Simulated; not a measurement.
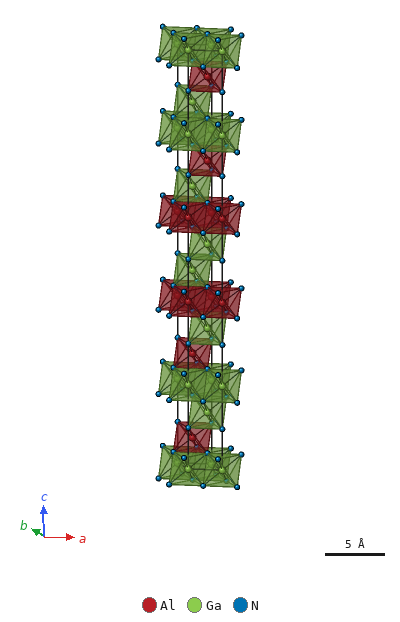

Figure 1. The structure as given in the input (polyhedral view of the cell 3 times as large as that of the calculation, set on its symmetry axes, seen slightly off an axis; polyhedra are completed across the faces of the cell). An atom can appear more than once, as a periodic image.

# Run report: Al2Ga3N5, band-structure calculation

Al2Ga3N5 (10 atoms in the cell), computed with DFT PBE, scalar-relativistic, plane waves, PAW, no spin polarisation.

The structure was made by a generator, so it may or may not be a known phase.

## Input file
```yaml
crystal:
  lattice:
    - [1.4813948935, 0.8552837406, 12.1058027672]
    - [-1.4813948935, 0.8552837406, 12.1058027672]
    - [0.0, -1.7105674811, 12.1058027672]
  atoms:
    - { symbol: Al, position: [0.3996108658, 0.3996108658, 0.3996108658] }
    - { symbol: Al, position: [0.6003891342, 0.6003891342, 0.6003891342] }
    - { symbol: Ga, position: [0.0, 0.0, 0.0] }
    - { symbol: Ga, position: [0.7991951554, 0.7991951554, 0.7991951554] }
    - { symbol: Ga, position: [0.2008048446, 0.2008048446, 0.2008048446] }
    - { symbol: "N", position: [0.2987022509, 0.2987022509, 0.2987022509] }
    - { symbol: "N", position: [0.7012977491, 0.7012977491, 0.7012977491] }
    - { symbol: "N", position: [0.0978808214, 0.0978808214, 0.0978808214] }
    - { symbol: "N", position: [0.5, 0.5, 0.5] }
    - { symbol: "N", position: [0.9021191786, 0.9021191786, 0.9021191786] }
basis:
  ecutwfc: 420
kpoints:
  mp_grid: { grid: [12, 12, 12] }
  band_path:
    path:
      - [[0.0, 0.0, 0.0], [0.5, 0.5, 0.5], [0.83000565, 0.16999435, 0.5]]
      - [[0.5, -0.16999435, 0.16999435], [0.5, 0.0, 0.0], [0.0, 0.0, 0.0], [0.33499717, -0.33499717, 0.0]]
      - [[0.66500283, 0.0, 0.33499717], [0.5, 0.0, 0.5], [0.0, 0.0, 0.0]]
    npoints: 14
hamiltonian:
  xc: pbe
scf:
  occupations: { method: gaussian, width: 0.02 }
  n_extra_bands: 25
output:
  forces: true
  stress: true
  eigenvalues: true
  populations: true
  dos: { projected: true, de: 0.02, nscf_kmesh: { grid: [18, 18, 18] } }
  bader: true
  write_density: true
  write_potential: true
  elf: true
  volumetric_format: npy
```

Hardware: 4 threads of Intel Xeon @ 2.50GHz (Skylake/Cascade Lake), 189 GiB of memory available, shared host.

Launched with:
```bash
dft run input.yaml --threads 4 --pin off --max-ram 8192MiB --backend cpu --events-out ev --progress --plain --runs-dir out
```

## The program's output
```
basis.fft_grid_basis auto: the FFT boxes are laid along the combinations [[1, -1, 0], [0, 1, 0], [0, -1, 1]] of the cell's own vectors, 2.963, 12.226 and 2.963 Å long. The dense box has 20×90×20 points. Along the cell's own vectors, as sized, it would have 90×90×90, 20.25 times as many. Of the 12 symmetry operations that the crystal satisfies within crystal.symmetry.tolerance (time reversal apart; of a slab, those that keep its plane) the dense box along the cell's own vectors carries 12, and the one as laid loses 8 of those. basis.fft_grid_basis: typed keeps the cell's own vectors: state it where this run's energies or levels are differenced outside the engine with another run's, or held beside a run that keeps those vectors. Those combinations have planes normal to reciprocal vector 3, as the cell's own vectors have. Each planar average written beside output.write_density, output.write_potential has a row for each plane of the box: 20. The volumetric files lie along those combinations, not along the cell's own vectors: a cube or XSF file states them, and fields.json those of NumPy files.
scf.n_extra_bands = 25 over 35 filled bands (N_el = 70.0): the run solves 60 bands
Engine: dft, x86_64-unknown-linux-gnu
Pseudopotentials: kind: paw
Pseudopotential: Al, paw, valence charge 3, recommended cutoff 420 eV (normal), Al.paw
Pseudopotential: Ga, paw, valence charge 13, recommended cutoff 420 eV (normal), Ga.paw
Pseudopotential: N, paw, valence charge 5, recommended cutoff 420 eV (normal), N.paw
Functional definition: PBE
  parameter kappa = 0.804
  parameter beta = 0.06672455060314922
  exchange = pbe_x(kappa = kappa, mu = beta*pi^2/3)
  correlation = pbe_c(beta = beta)
Crystal: 10 atoms, lattice volume = 92.029 Å³
Basis set: ecut = 420 eV, 1763 PW (Γ), FFT grids on a1−a2, a2, −a2+a3, exchange–correlation on 40×180×40 points (8 copies of the dense FFT grid, shifted against one another)
Bands: 60, of which v1, the nominal top of the filled ones, is band 35 counted from 1 (34 counted from 0)
Symmetry: 12 space group operations
Space group: R-3m (ITA 166), of the structure as read, at distance tolerance 4.5e-5 Å
k-points: 189 of 1728
Non-local potential: Al, projectors of the file, l = 0: 2, l = 1: 2, l = 2: 1
Non-local potential: Ga, projectors of the file, l = 0: 2, l = 1: 2, l = 2: 3, l = 3: 1
Non-local potential: N, projectors of the file, l = 0: 2, l = 1: 2, l = 2: 1
PAW form: soft (Blöchl's): semilocal exchange-correlation on the pseudo side does not see the compensation charge
PAW one-centre angular grid: Al, 110 points (default); XC on 64 Gauss nodes
PAW one-centre angular grid: Ga, 590 points (default); XC on 64 Gauss nodes
PAW one-centre angular grid: N, 110 points (default); XC on 64 Gauss nodes
Initial density: superposition of atomic densities (neutral atoms: chi_scale 0, normalization atom), corrected by the library's trained network
Initial wavefunctions: pseudopotential atomic-orbital guess
Functional: x = pbe(κ = 0.804, μ = 0.2195149727645171), c = pbe(β = 0.06672455060314922)
SCF iter   1: F=—  HF=-14348.483225 eV  |F-HF|=—  |Δ(HF+E_count)|=         —  Δρ=1.97e-3  dr2=5.17e-3  ethr=1.77e-3  ⟨swp⟩=5.7  Hψ=48243  notcnv=0  defer=827
preconditioner: auto → Resta (q_TF=auto, 2.607 Å⁻¹)  ε∞=3.6  [insulator: Δε(μ)=1.682 eV  Ē_g=20.085 eV  σ=0.020 eV  W_gap=1.00  n_scr=34 (ndim 8)  ℏωp=32.4 eV  f_vac=0.000  D(μ)=0.00/eV (n_scr^D=0)  ε∞_Penn≈3.6]
SCF iter   2: F=—  HF=-14348.483202 eV  |F-HF|=—  |Δ(HF+E_count)|=   2.23e-5  Δρ=1.13e-3  dr2=2.40e-3  ethr=7.38e-6  ⟨swp⟩=2.0  Hψ=16827  notcnv=0  defer=2005
SCF iter   3: F=—  HF=-14348.483199 eV  |F-HF|=—  |Δ(HF+E_count)|=   2.84e-6  Δρ=3.94e-4  dr2=2.35e-4  ethr=3.43e-6  ⟨swp⟩=2.0  Hψ=14183  notcnv=0  defer=2005
SCF iter   4: F=—  HF=-14348.483040 eV  |F-HF|=—  |Δ(HF+E_count)|=   1.59e-4  Δρ=1.94e-4  dr2=6.07e-5  ethr=3.35e-7  ⟨swp⟩=2.0  Hψ=13777  notcnv=0  defer=2005
SCF iter   5: F=—  HF=-14348.482945 eV  |F-HF|=—  |Δ(HF+E_count)|=   9.53e-5  Δρ=4.92e-5  dr2=1.01e-5  ethr=8.67e-8  ⟨swp⟩=2.1  Hψ=10005  notcnv=0  defer=2005
SCF iter   6: F=—  HF=-14348.482942 eV  |F-HF|=—  |Δ(HF+E_count)|=   2.30e-6  Δρ=2.03e-5  dr2=6.30e-7  ethr=1.44e-8  ⟨swp⟩=2.1  Hψ=9809  notcnv=0  defer=2018
SCF iter   7: F=—  HF=-14348.482942 eV  |F-HF|=—  |Δ(HF+E_count)|=   9.70e-8  Δρ=1.05e-5  dr2=9.25e-8  ethr=1.43e-10  ⟨swp⟩=12.8  Hψ=84906  notcnv=0
SCF iter   8: F=-14348.482942 eV  HF=-14348.482942 eV  |F-HF|=1.06e-8  |Δ(HF+E_count)|=   8.10e-8  Δρ=2.71e-6  dr2=9.00e-9  ethr=1.32e-10  ⟨swp⟩=7.9  Hψ=54099  notcnv=0
SCF 1 converged in 8 iterations: F = -14348.482942 eV  dr2 = 9.00e-9
  greatest PAW one-centre occupation: 0.997 electrons in one spin orbital (limit 2), on the Ga atom at site 2 (counted from 0), in its partial waves of l = 2
```

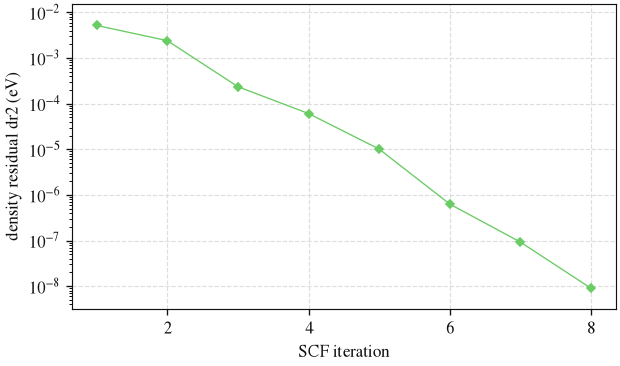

Figure 2. Convergence of the self-consistent field: density residual dr2 against the SCF iteration. The residual falls at every step.

```
NSCF: frozen V_eff on 101 k-points
NSCF: frozen V_eff on 580 k-points
SCF converged after 8 iterations
Free energy (F): -14348.482942 eV
Harris-Foulkes:  -14348.482942 eV  (|F-HF|=1.06e-8)
Internal energy: -14348.482942 eV  (E = F + TS)
E sigma→0 (E₀):  -14348.482942 eV
Fermi energy:    12.860628 eV
--- Per-component energies (eV) ---
  E_band       = 178.426833
  E_kinetic    = 1064.101816
  E_local      = -6776.859598  (includes V_loc(G=0)·N_el)
  E_nonlocal   = 1539.984034
  E_hartree    = 3174.281893
  E_xc         = -589.997191
  E_vxc        = -619.398680  (∫ρ·V_xc dr)
  E_paw        = -7561.678296  (= ΣΔE_a)
  E_vpaw       = -1377.958635  (= ΣTr[D̂ρ^β])
  E_aug_tail   = -0.000207  (compensation charges beyond the density's cutoff)
  E_ewald      = -5198.315393
  E_smearing   = -0.000000  (= −TS)
  E_closure    = 0.000000  (closes the sum)
  Σ components = -14348.482942   (vs F -14348.482942, Δ=0.00e0)
--- Forces (eV/Å), atoms counted from 1 ---
  atom   1  Al    -0.00000000     0.00000000     0.00033489
  atom   2  Al     0.00000000    -0.00000000    -0.00033489
  atom   3  Ga     0.00000000     0.00000000     0.00000000
  atom   4  Ga     0.00000000    -0.00000000    -0.00106183
  atom   5  Ga     0.00000000     0.00000000     0.00106183
  atom   6  N      0.00000000     0.00000000     0.00129396
  atom   7  N      0.00000000    -0.00000000    -0.00129396
  atom   8  N      0.00000000     0.00000000     0.00218865
  atom   9  N     -0.00000000     0.00000000    -0.00000000
  atom  10  N      0.00000000    -0.00000000    -0.00218865
  max |Σ_I F_I| component: 4.34e-19 eV/Å
--- Stress (GPa, compression-positive) ---
        0.025747       0.000000       0.000000
        0.000000       0.025747      -0.000000
        0.000000      -0.000000       0.018549
  P = ⅓ Tr σ = 0.0233 GPa (0.233 kbar)
--- Band table (eV; the first three rows and the last of 189) ---
  k-point 0: bands = ["-5.0899", "-4.3604", "-4.3020", "-2.5644", "-2.5255", "-2.0515", "-2.0515", "-2.0258", "-2.0258", "-2.0234", "-2.0082", "-1.9796", "-1.9613", "-1.9613", "-1.8560", "-1.8560", "-1.8523", "-1.8523", "-1.7805", "-1.7805", "4.5897", "4.7412", "8.5159", "8.6243", "11.2293", "11.2293", "11.3245", "11.3245", "11.7472", "11.7655", "11.7655", "11.8833", "11.8833", "11.9421", "11.9421", "15.1044", "16.9656", "17.3321", "17.3518", "17.3731", "21.4580", "21.9359", "21.9359", "22.0541", "22.0541", "22.0708", "23.1511", "23.4521", "23.8171", "23.8171", "24.7853", "24.7853", "25.3019", "25.3794", "25.3794", "27.0066", "27.0066", "27.3749", "27.9836", "28.0900"]
  k-point 1: bands = ["-4.9696", "-4.2726", "-4.1880", "-2.6698", "-2.5702", "-2.0570", "-2.0489", "-2.0360", "-2.0100", "-1.9837", "-1.9765", "-1.9573", "-1.9464", "-1.9451", "-1.8643", "-1.8557", "-1.8506", "-1.7787", "-1.7186", "-1.6447", "4.6599", "4.8827", "8.3635", "8.6796", "10.6463", "10.8726", "11.0436", "11.1040", "11.1520", "11.2452", "11.5945", "11.6804", "11.7276", "11.8069", "12.0115", "15.6606", "17.2452", "17.7380", "17.8333", "17.8849", "20.4970", "21.0383", "22.0651", "22.1013", "22.1702", "22.4215", "22.8298", "23.3366", "23.4609", "23.8228", "23.9609", "24.3470", "24.9271", "25.3126", "25.3230", "26.4540", "26.5862", "27.1454", "28.3188", "28.4058"]
  k-point 2: bands = ["-4.6197", "-3.9936", "-3.9069", "-2.8047", "-2.6650", "-2.0455", "-2.0196", "-1.9981", "-1.9916", "-1.9695", "-1.9665", "-1.9542", "-1.9094", "-1.9016", "-1.8793", "-1.8616", "-1.8209", "-1.7754", "-1.4100", "-1.2068", "4.8934", "5.2473", "7.8766", "8.4861", "9.3145", "9.7669", "9.9402", "10.3698", "10.6257", "10.7239", "10.8842", "11.4263", "11.4851", "11.7301", "11.9864", "16.6000", "17.4643", "17.8670", "18.5430", "18.8361", "19.9548", "20.2054", "21.4314", "21.5831", "22.1633", "22.5000", "22.5239", "22.9935", "23.0408", "23.1134", "23.4794", "23.9188", "24.4283", "25.1554", "25.2713", "25.9567", "26.1791", "26.7704", "28.2901", "28.6109"]
  k-point 188: bands = ["-4.9217", "-4.8679", "-3.4901", "-3.4636", "-2.0872", "-2.0515", "-2.0515", "-2.0258", "-2.0258", "-2.0198", "-1.9988", "-1.9786", "-1.9613", "-1.9613", "-1.8559", "-1.8559", "-1.8523", "-1.8523", "-1.7805", "-1.7805", "3.9028", "6.3122", "6.5625", "10.5904", "10.6621", "11.2354", "11.2354", "11.3147", "11.3147", "11.8148", "11.8148", "11.8206", "11.8206", "11.9587", "11.9587", "15.7759", "16.1853", "17.1961", "17.5322", "17.5839", "21.2862", "21.6975", "21.6975", "22.5012", "22.5864", "22.5864", "22.9664", "23.2290", "23.2290", "24.0734", "24.2497", "24.9920", "24.9920", "25.6079", "25.6079", "27.3066", "27.3605", "27.3605", "27.5924", "27.6672"]
--- Löwdin populations: 10 sites ---
  site symbol       q [e]
     0     Al      1.9223
     1     Al      1.9223
     2     Ga     12.2028
     3     Ga     12.1971
     4     Ga     12.1971
     5      N      5.8794
     6      N      5.8794
     7      N      5.8785
     8      N      5.7679
     9      N      5.8785
  spilling = 0.003927 (of n_electrons = 70.000000)
--- Bader charges: 10 sites ---
  site symbol  charge [e]  shift [e]
     0     Al      2.4694     0.0009
     1     Al      2.4693     0.0009
     2     Ga      1.6529     0.0067
     3     Ga      1.6518     0.0070
     4     Ga      1.6518     0.0070
     5      N     -2.0604     0.0029
     6      N     -2.0604     0.0029
     7      N     -2.0598     0.0029
     8      N     -1.6549     0.0073
     9      N     -2.0597     0.0029
  estimated error of the sums over rays = 3.8e-4 e
```

## File bader_charges.tsv
```
# site	symbol	x_ang	y_ang	z_ang	partial_charge_e	electrons	volume_ang3	relative_density_drop	shared_charge_e	partial_wave_shift_e
# quadrature_error_electrons = 3.8e-4
0	Al	0.0000	0.0000	14.5128	2.46936	10.53064	3.62	-	2.46936	0.00090
1	Al	0.0000	0.0000	21.8046	2.46934	10.53066	3.62	-	2.46934	0.00090
2	Ga	0.0000	0.0000	0.0000	1.65293	29.34707	7.77	-	1.65293	0.00671
3	Ga	0.0000	0.0000	29.0247	1.65178	29.34822	7.78	-	1.65178	0.00697
4	Ga	0.0000	0.0000	7.2927	1.65178	29.34822	7.78	-	1.65178	0.00697
5	N	0.0000	0.0000	10.8481	-2.06041	9.06041	12.60	-	-2.06041	0.00288
6	N	0.0000	0.0000	25.4693	-2.06040	9.06040	12.60	-	-2.06040	0.00288
7	N	0.0000	0.0000	3.5548	-2.05975	9.05975	12.60	-	-2.05975	0.00291
8	N	0.0000	0.0000	18.1587	-1.65489	8.65489	11.07	-	-1.65489	0.00728
9	N	0.0000	0.0000	32.7626	-2.05974	9.05974	12.60	-	-2.05974	0.00291
```

## File populations.tsv
```
# site	symbol	l	j	q
# orbitals = lowdin
# n_electrons = 70.000000
# spilling = 0.003927
0	Al	0_3S	-	0.516106
0	Al	1_3P	-	1.406200
1	Al	0_3S	-	0.516106
1	Al	1_3P	-	1.406200
2	Ga	0_4S	-	0.755579
2	Ga	1_4P	-	1.456258
2	Ga	2_3D	-	9.990922
3	Ga	0_4S	-	0.763173
3	Ga	1_4P	-	1.443797
3	Ga	2_3D	-	9.990134
4	Ga	0_4S	-	0.763173
4	Ga	1_4P	-	1.443797
4	Ga	2_3D	-	9.990134
5	N	0_2S	-	1.451042
5	N	1_2P	-	4.428314
6	N	0_2S	-	1.451042
6	N	1_2P	-	4.428314
7	N	0_2S	-	1.450408
7	N	1_2P	-	4.428054
8	N	0_2S	-	1.474082
8	N	1_2P	-	4.293799
9	N	0_2S	-	1.450408
9	N	1_2P	-	4.428054
```

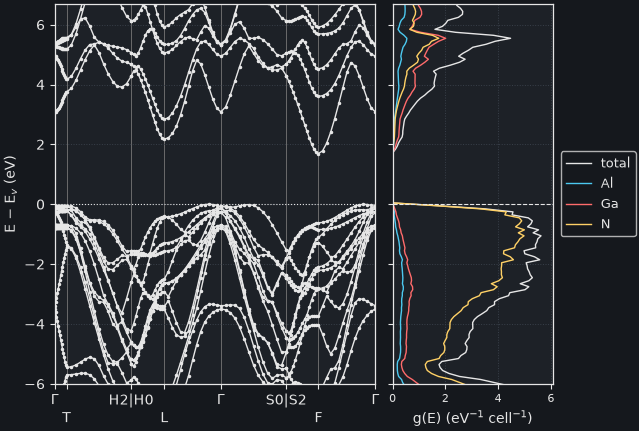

Figure 3. Band structure along Γ–T–H2|H0–L–Γ–S0|S2–F–Γ and density of states (projected on Löwdin-orthogonalised atomic shells), with energies from the valence-band top. There is a gap of 1.69 eV on this path, indirect, from between L and Γ to F.

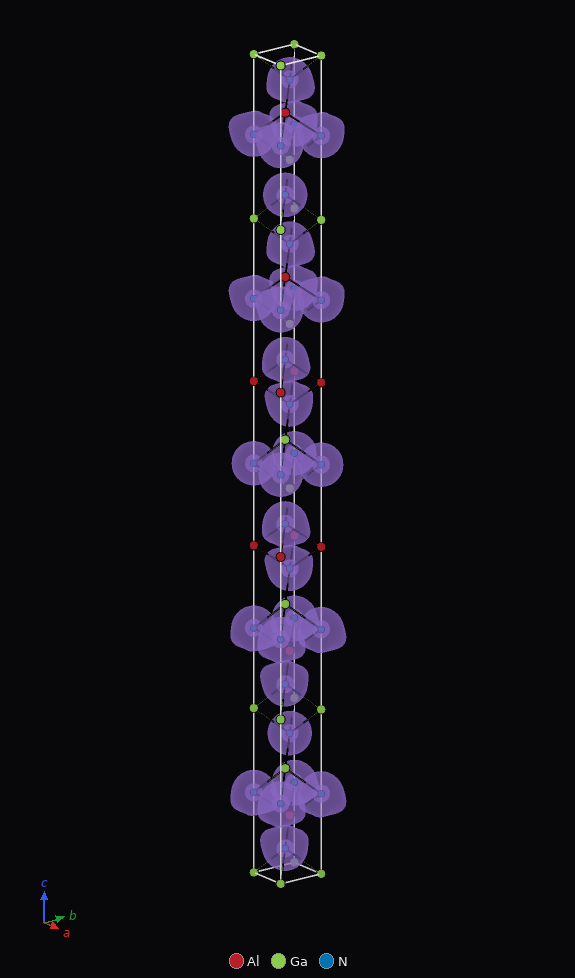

Figure 4. Isosurface of the ELF at 0.6 (purple), seen slightly off an axis. Core shells and regions of very low density are left out. Sticks mark near contacts. The outline is the cell set on symmetry axes. Profiles from the grid: Al–N (2.06 Å): the ELF is about 0.80 at the midpoint. Ga–N (2.11 Å): the ELF is about 0.35 at the midpoint. The plotted fields are those of the smooth pseudo-waves, so they aren't physical inside the PAW spheres.

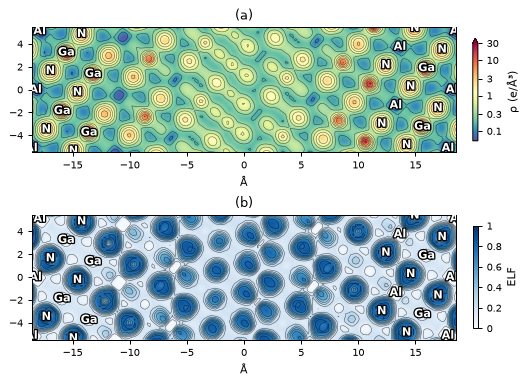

Figure 5. (a) valence pseudo-density; (b) ELF on the (111) plane of the conventional cell. Atoms in the plane: Al, Ga and N. Al–N (2.06 Å): ρ is about 0.49 e/Å³ halfway; the ELF is about 0.80 at the midpoint. Ga–N (2.12 Å): ρ at the midpoint is about 0.51 e/Å³; the ELF is about 0.35 at the midpoint. Away from the nuclei the density in this plane falls to 0.09 e/Å³ at its lowest.

## Summary

| quantity | value |
| --- | --- |
| outcome | converged |
| space group (tolerance 0.01 Å) | R-3m (166) |
| electrons treated | 70 |
| free energy | −14348.4829 eV |
| Fermi energy | 12.861 eV |
| gap on the k-point mesh | 1.70 eV |
| gap on the band path | 1.69 eV |
| pressure | 0.02 GPa |
| largest force (length of the vector) | 0.002 eV/Å |
| wall time | 2.7 min (CPU time 11 min) |
| peak memory | 1.8 GiB |
